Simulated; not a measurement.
MoSe

The calculation's input:

```
crystal:
  lattice:
    - [3.107232486, 0.0, 0.0]
    - [0.0, 3.107232486, 0.0]
    - [0.0, 0.0, 3.107232486]
  atoms:
    - { symbol: Mo, position: [0.0, 0.0, 0.0], spin: 3.5 }
    - { symbol: Se, position: [0.5, 0.5, 0.5] }
basis:
  ecutwfc: 500
kpoints:
  mp_grid: { grid: [14, 14, 14] }
hamiltonian:
  xc: r2scan
scf:
  occupations: { method: gaussian, width: 0.1 }
  lower_state_search: "off"
output:
  forces: true
  stress: true
  eigenvalues: true
  populations: true
  write_density: true
  write_potential: true
  elf: true
  volumetric_format: npy
magnetization:
  spin_polarized: true
```

Run with:

```sh
dft run input.yaml --threads 1 --pin off --max-ram 2560MiB --backend cpu --events-out ev --progress --plain --runs-dir out
```

Below, planes, directions and counts refer to the conventional cell (a = 3.11 Å, b = 3.11 Å, c = 3.11 Å, α = 90.00°, β = 90.00°, γ = 90.00°).

Space group Pm-3m; started from the CsCl (B2) prototype, which need not be the ambient phase; computed pressure about 5 GPa in this cell; the program warned that a starting moment wasn't kept; spin-polarised, but the moments vanished.

Method: DFT r2SCAN, scalar-relativistic, plane waves, PAW.

Core electrons are frozen (PAW), and the valence fields are smoothed inside the atomic spheres.

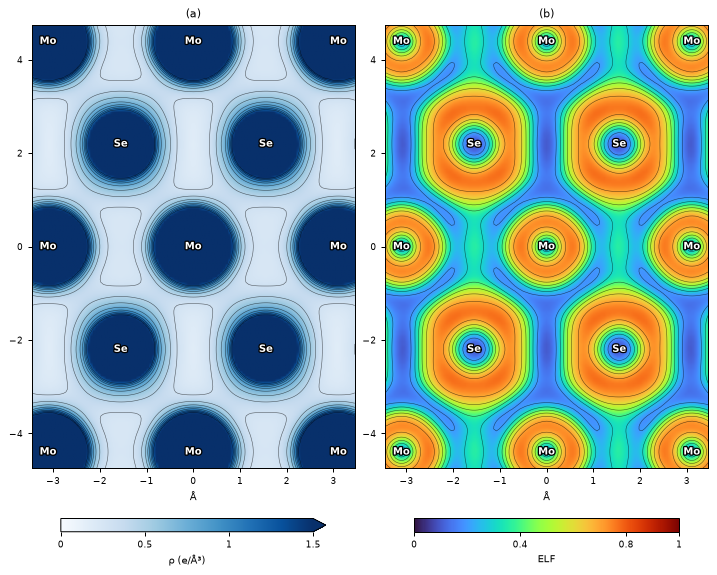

Figure 1. (a) valence pseudo-density; (b) ELF on the (110) plane of the conventional cell.

> Interpret the plot.

Atoms in the plane: Mo and Se. Mo–Se (2.69 Å): ρ is about 0.38 e/Å³ halfway; the ELF is about 0.35 at the midpoint. Between the atoms the lowest density in this plane is 0.17 e/Å³. The features right at Mo lie inside the PAW spheres, where the map follows smoothed inner orbitals and isn't to be read closely.

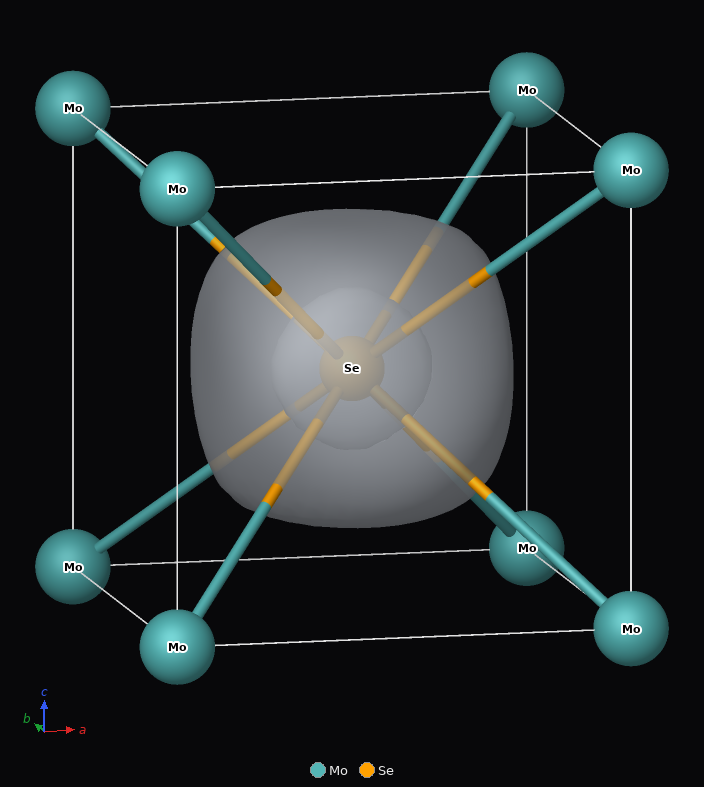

Figure 2. Isosurface of the ELF at 0.6 (grey), seen slightly off an axis. Core shells and regions of very low density are left out. Sticks mark near contacts.

> Where are the electrons localised?

At this value the surface marks out one region wrapped around Se (its valence shell), counted in one cell of 2 atoms. Any copies at cell faces, edges or corners count once.

> Does the calculation make it a metal, or give it a gap?

It has no gap at the Fermi level in this calculation; for some compounds with open d or f shells that is a failure of the functional, or of the magnetic order tried, and not a property.

Timing: the r2SCAN single point behind this (2 atoms in its input) took 18 s (wall time) on one thread of Intel Xeon 6975P-C (Granite Rapids), with a peak memory of 0.54 GiB. The host was shared, so the time is rough. The program was a development build.
